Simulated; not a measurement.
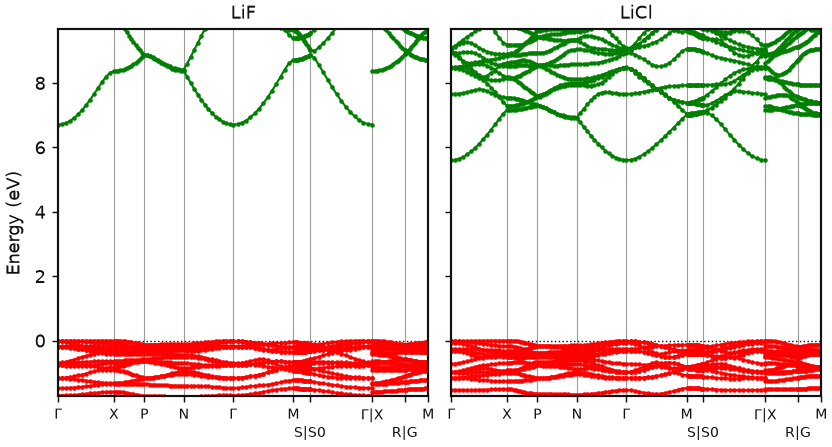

Band structures of two compounds with space group I-42m and 10 atoms in the cell that differ in one element, each in its own cell. Zero is the valence-band top, or the Fermi level for a metal. Level of theory: DFT PBE, scalar-relativistic, plane waves, PAW, no spin polarisation.

Question: What does putting Cl in place of F do to the gap?

Answer: Gaps along the path: LiF 6.71 eV, at 13.8 Å³ per atom; LiCl 5.60 eV, at 27.6 Å³ per atom. Going from F to the heavier Cl narrows the gap by 1.10 eV.

LiF and LiCl: the structure is an invented one, so it need not be a known or stable phase.

Of two timed runs behind this (PBE single point), the shorter took 67 s of wall time and the longer 5.2 min, on 1 to 4 threads of Arm Neoverse N1 or Intel Xeon Platinum 8259CL (Skylake/Cascade Lake). Shared hosts; development build.
